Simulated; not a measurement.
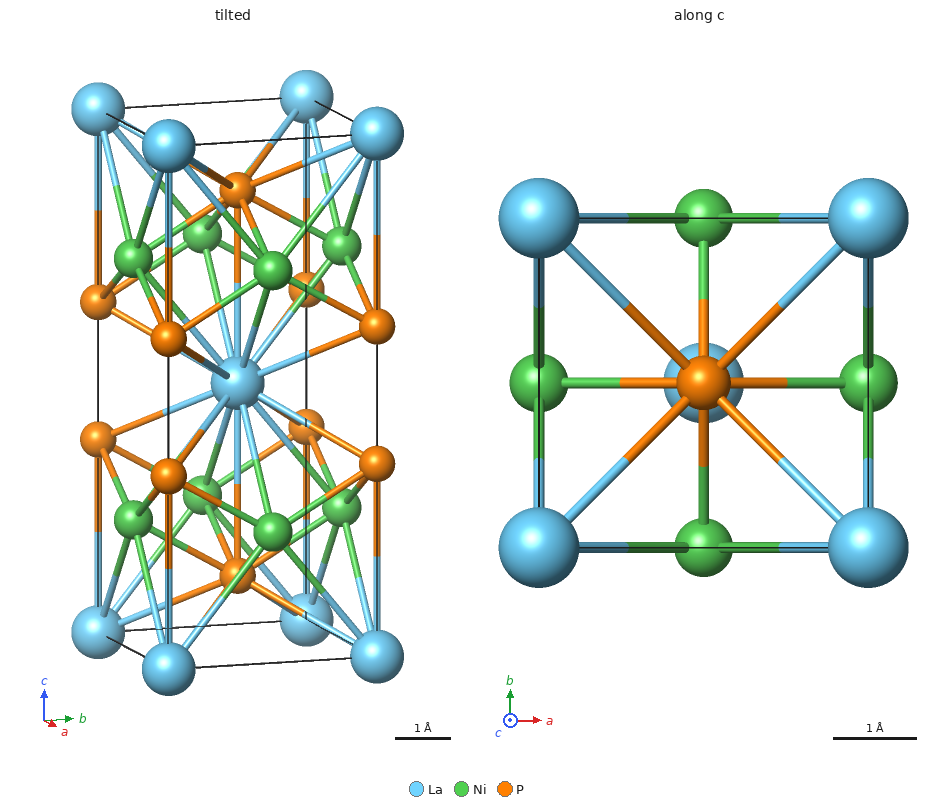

Ball-and-stick drawing of the structure, looking slightly off an axis and along the c axis. The parallelepiped is the conventional unit cell.

LaNi$_{2}$P$_{2}$, ThCr₂Si₂ type, space group I4/mmm (No. 139), a = 4.007 Å, b = 4.007 Å, c = 9.680 Å, α = 90.00°, β = 90.00°, γ = 90.00°. Starting structure: a structure type known for this compound. Earlier steps of the study may have refined or changed the cell and positions. It was the input of a calculation with the program.

This one geometry was computed with an electronic-structure code (DFT, plane waves, PAW) at five levels of theory: PBE, PBE with spin-orbit coupling, PBEsol, LDA and r2SCAN.

Which level gives the highest pressure at this volume, and what does that say about its equilibrium volume?

Answer. Highest: PBE (0.0 GPa) and PBE with spin-orbit coupling (0.0 GPa), which points to the largest equilibrium volume. Lowest, with the smallest volume: LDA (-8.9 GPa). Levels within 0.5 GPa of each other can't be told apart.

How does the band gap change with the level of theory?

Answer. All levels give a metal.

Collect the results in a table.

Answer.
| level | cutoff (eV) | k-mesh of the run's cell | gap (eV) | pressure (GPa) | absolute moment (μB/atom) |
| --- | --- | --- | --- | --- | --- |
| PBE | 420 | 10×10×10 | metal | 0.0 | 0.00 |
| PBE with spin-orbit coupling | 420 | 10×10×10 | metal | 0.0 | 0.00 |
| PBEsol | 420 | 10×10×10 | metal | -5.6 | 0.00 |
| LDA | 420 | 10×10×10 | metal | -8.9 | 0.00 |
| r2SCAN | 500 | 10×10×10 | metal | -1.7 | 0.00 |

Gaps are taken on the k-mesh, the band path or extra points of each run.

Wall-clock times with 5 atoms in the input: LDA single point, 13 s; PBEsol single point, 14 s; r2SCAN single point, 48 s; PBE single point, 74 s; PBE single point with spin-orbit coupling, 2 min. They ran on 4 threads of Arm Neoverse V2. Launch command: `dft run input.yaml --threads 4 --pin off --max-ram 8192MiB --backend cpu --events-out ev --progress --plain --runs-dir out`. This isn't a like-for-like benchmark. The hosts were shared, so the times are rough. The program was a development build.
